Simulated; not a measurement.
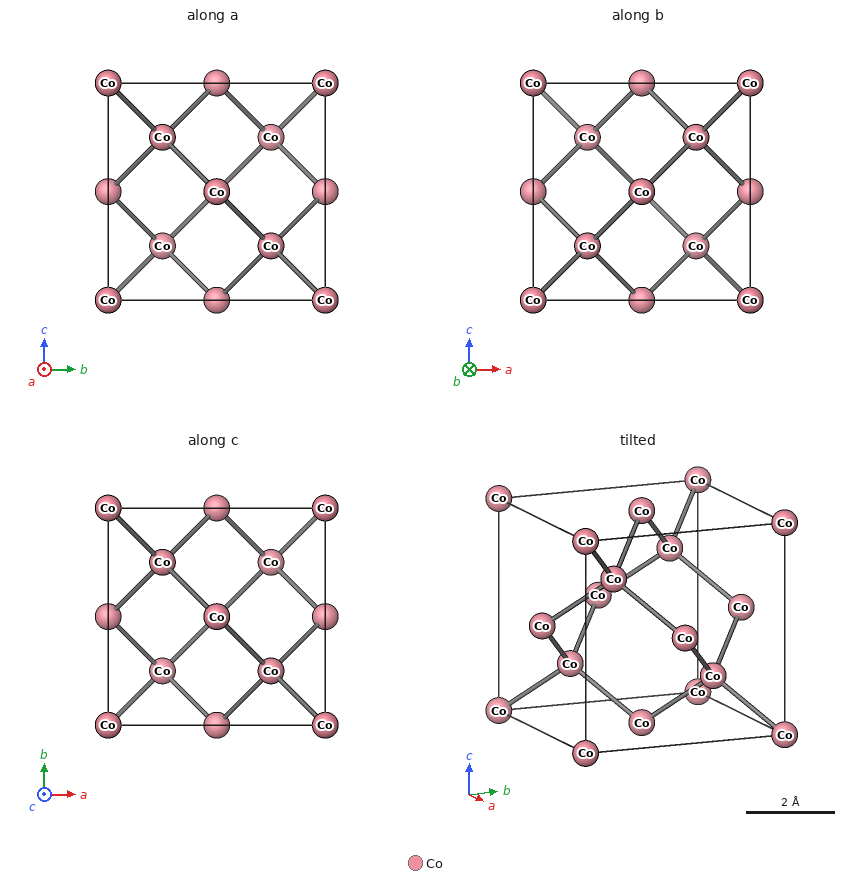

The image is a ball-and-stick drawing of a crystal, viewed along the a axis, along the b axis, along the c axis and slightly off an axis. The edges of the conventional unit cell are marked.

Lattice parameters: a = 4.976 Å, b = 4.976 Å, c = 4.976 Å, α = 90.00°, β = 90.00°, γ = 90.00°.

Express the structure as a table of Wyckoff sites.

Answer. Space group Fd-3m:1 (No. 227).
| atom | site | x | y | z |
| --- | --- | --- | --- | --- |
| Co | 8a | 0.2500 | 0.7500 | 0.7500 |

The initial geometry was a structure type filled with this element by a generator (whether the element takes this form wasn't checked). Earlier steps of the study may have refined or changed the cell and positions. A calculation with the program used it as input.

At this level of theory the cell isn't at rest (stretched, at -8 GPa), so its distances can differ from those at equilibrium, the more so the softer the solid.

The PBEsol equation of state behind this (2 atoms in its input) took 6.6 s of wall time on 2 threads of Arm Neoverse V2. The host was shared, so the time is rough. The program was a development build.
